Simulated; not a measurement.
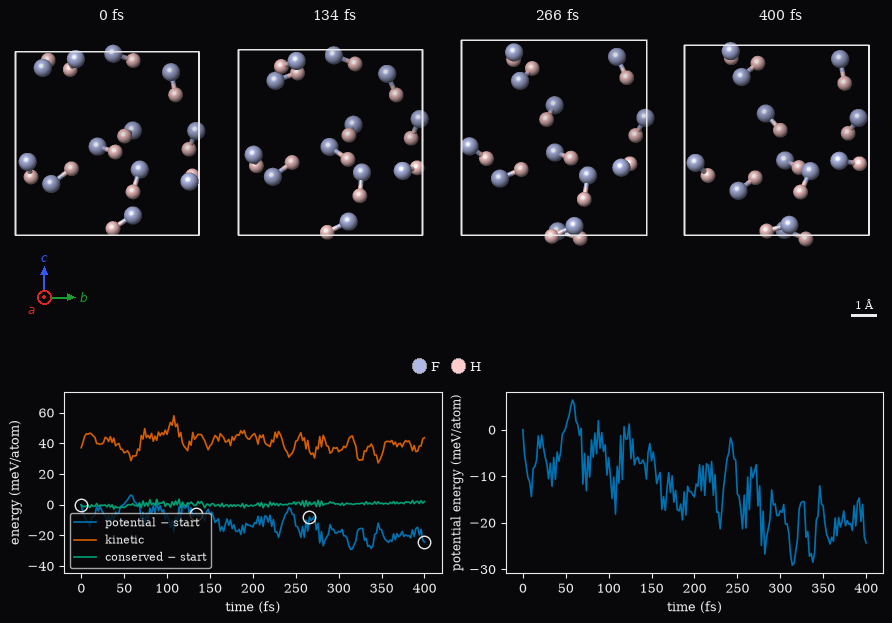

A Born-Oppenheimer molecular dynamics run of a periodic cell with 12 HF at 0.977 g/cm³, 400 fs long. It starts from the last geometry of an earlier run, with fresh velocities. Frames and the history of the run. A ball-and-stick model of the simulation cell, seen along the a axis. Atoms that leave the cell re-enter on the other side.

These are results of an electronic-structure code, DFT PBE-D3(BJ), scalar-relativistic, plane waves, PAW, not measurements. Settings: plane-wave cutoff 420 eV; k-point mesh 1 × 1 × 1; Fermi-Dirac smearing 0.02 eV; low-accuracy preset; Langevin thermostat and barostat (NPT); set temperature 300 K; time step 2 fs; friction 0.005 per fs; target pressure 0 GPa.

### Describe the run.

In the second half of the run the atoms are, in the root-mean-square, this far from where they began (common drift taken out): F 0.86 Å, H 0.80 Å. The molecules turn and drift from their places. The mean temperature in the second half is 299 K (standard deviation 36 K). The potential energy still changes at the end, so equilibrium isn't shown. The potential energy in the second half lies on average 17.1 meV per atom below the first frame. The mean pressure there is −0.1 GPa. The volume ends −1.8 % from the start. The conserved quantity moves between −2.8 and 3.6 meV per atom from its start, in jumps that begin near 0 fs. That is too much for reliable dynamics. The time step of 2 fs is long for the fastest vibrations here (lightest element hydrogen).

Limits of the set-up: the program's low-accuracy preset was used; the periodic images lie only 7.4 Å apart, so the values are limited by the cell's size.

The run took 7.2 min on 1 thread of Intel(R) Xeon(R) Platinum 8488C (Sapphire Rapids) (shared host), peak memory 0.51 GiB.
